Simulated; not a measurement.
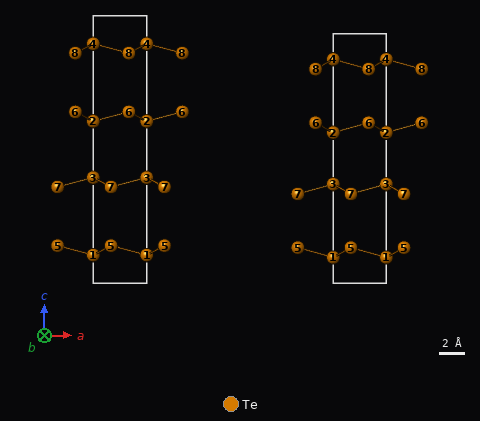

Two geometries of a crystal of Te (built on the C_194 type), drawn at one scale. One is the start of a relaxation, the other its converged end. Style: ball-and-stick. Shown: the cell of the calculation, along the b axis.

Computed with an electronic-structure code, DFT PBE, scalar-relativistic, plane waves, PAW. (plane-wave cutoff 420 eV; k-point mesh 9 × 9 × 2; occupations gaussian; smearing width 0.1 eV; no spin polarisation; cell and atoms relaxed; force threshold 0.01 eV/Å; at most 80 steps)

**Which of the two is the end point?**

The left one is the relaxed one. Case: C type (P6_3/mmc, No. 194). The largest moves relative to the cell, 0.049 Å, are those of Te5, Te6, Te7 and Te8. Te8 goes along +c. The volume changes by +8.7 %, with a = b 4.927 → 4.961 Å (+0.7 %), c 20.062 → 21.503 Å (+7.2 %). Near-neighbour distances that change, for instance: Te1–Te5 2.951 → 2.961 Å. The space group stays P6_3/mmc (No. 194). After 5 accepted moves (7 points after the start) the energy has fallen by 5.4 meV per atom. The largest force component goes from 0.12 to 0.0018 eV/Å. The pressure goes from 0.42 to 0.01 GPa. The line search rejected the trial step at point 1 of the run, counted from 0. At 1 point the geometry stayed and the basis and grid were re-selected for the new cell (energy shift of 0.4 meV per atom at most each time). The run took about 2.9 core-minutes on a shared host.
